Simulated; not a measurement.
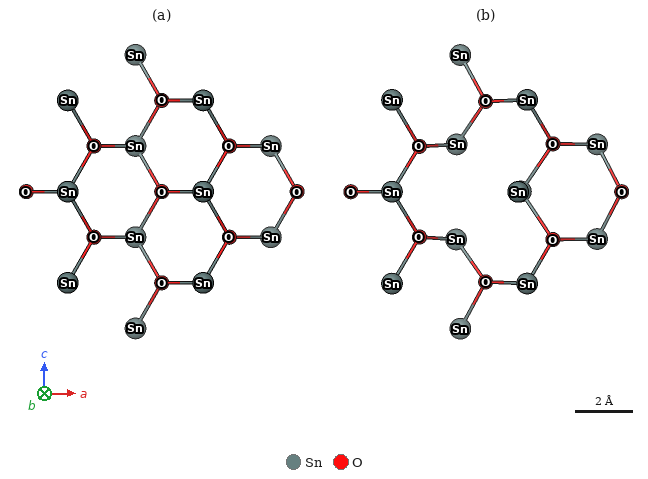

Left: perfect SnO$_{2}$. Right: the same region with one point defect, after relaxing the atoms in a supercell of 72 sites. The picture is a ball-and-stick view of the atoms within 5.4 Å of one point, in a slice 3.4 Å thick across the line of sight, seen along the b axis.

The calculation used DFT, PBEsol, PAW, plane waves. (plane-wave cutoff 420 eV; k-point mesh 1 × 1 × 1; mesh shifted by (0.25, 0.25, 0.25); no spin polarisation) Fermi-Dirac smearing of 0.01 eV. A uniform background neutralises the charged cell. The axes drawn are those of the host's conventional cell.

Question: Which defect is it?

Answer: An oxygen atom is replaced by tin.

The charge state of the cell is +2.

Question: How does the lattice respond?

Answer: In the host the O atom has 3 Sn at 2.07 Å; the Sn atom ends with 3 O at 2.09 to 2.19 Å. Of the host's atoms, a tin atom moves furthest from its site, by 1.12 Å. The Sn atom itself moves about 1.25 Å from where it was put, the exact value depending on how a shift of the host is counted.

Limits of the set-up: the cell is charged, on a uniform background, and energies carry no finite-size correction.

Time and hardware: the PBEsol relaxation behind this (72 atoms in its input) needed 15 s on one NVIDIA GB200 GPU, with 8 threads of Arm Neoverse V2. Command: `dft run in.yaml --threads 8 --pin off --max-ram 118750MiB --runs-dir r --events-out ev --progress --plain --backend cuda --devices 0, --max-vram 170GiB`. The machine was shared, and the program was a development build.
